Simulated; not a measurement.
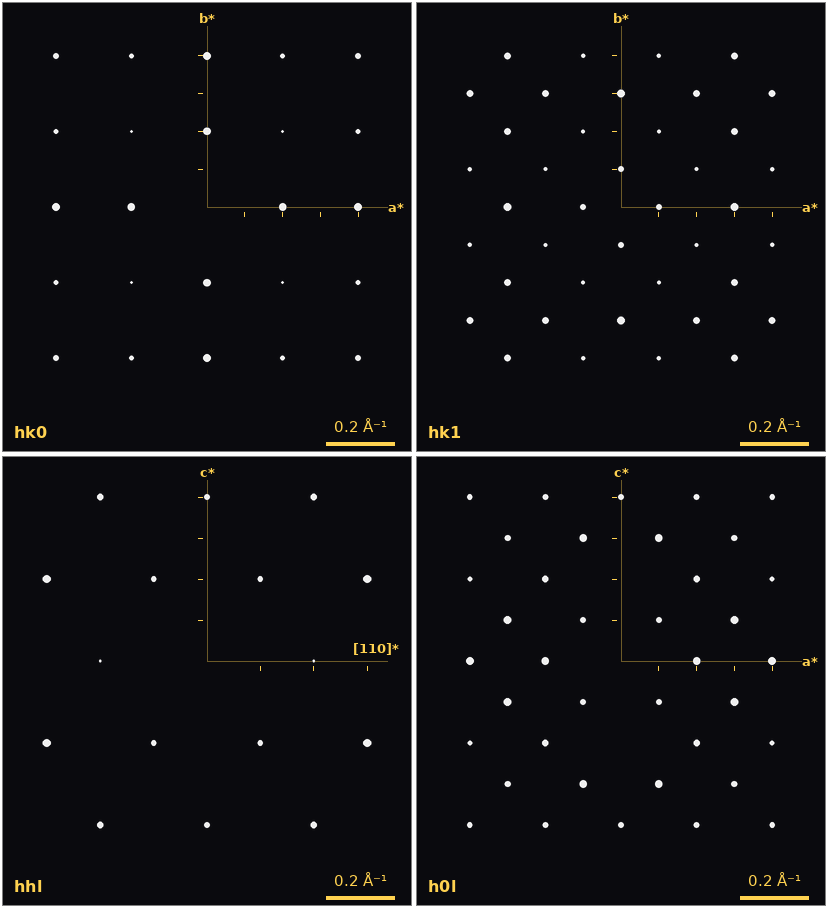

Simulated precession-type sections (X-rays; kinematic intensities, B = 0.5 Å²). The ticks mark integer indices of the conventional cell.

The compound is PaBr4. Structure: the end point of a relaxation at fixed volume with the program, DFT PBE, scalar-relativistic, plane waves, PAW.

### Read the reciprocal cell and give the direct cell.

a* = 0.113, b* = 0.113, c* = 0.122 Å⁻¹; the cell is tetragonal with a = 8.88 Å, c = 8.18 Å.

### Which reflection conditions do the layers show?

Reflections are present only under these conditions. hkl: h + k + l = 2n; hk0: h = 2n, k = 2n; h0l: h + l = 2n; hhl: 2h + l = 4n; h00: h = 2n; 00l: l = 4n. The lattice is body-centred (I).

### Which space groups fit?

The intensities have Laue symmetry 4/mmm (the hk0 layer shows 4mm, hk1 shows 4mm). With these conditions only I4_1/amd (No. 141) fits.

The PBE fixed-volume relaxation behind this (10 atoms in its input) took 50 s of wall time on 4 threads of Arm Neoverse V1. The host was shared, so the time is rough. The program was a development build.
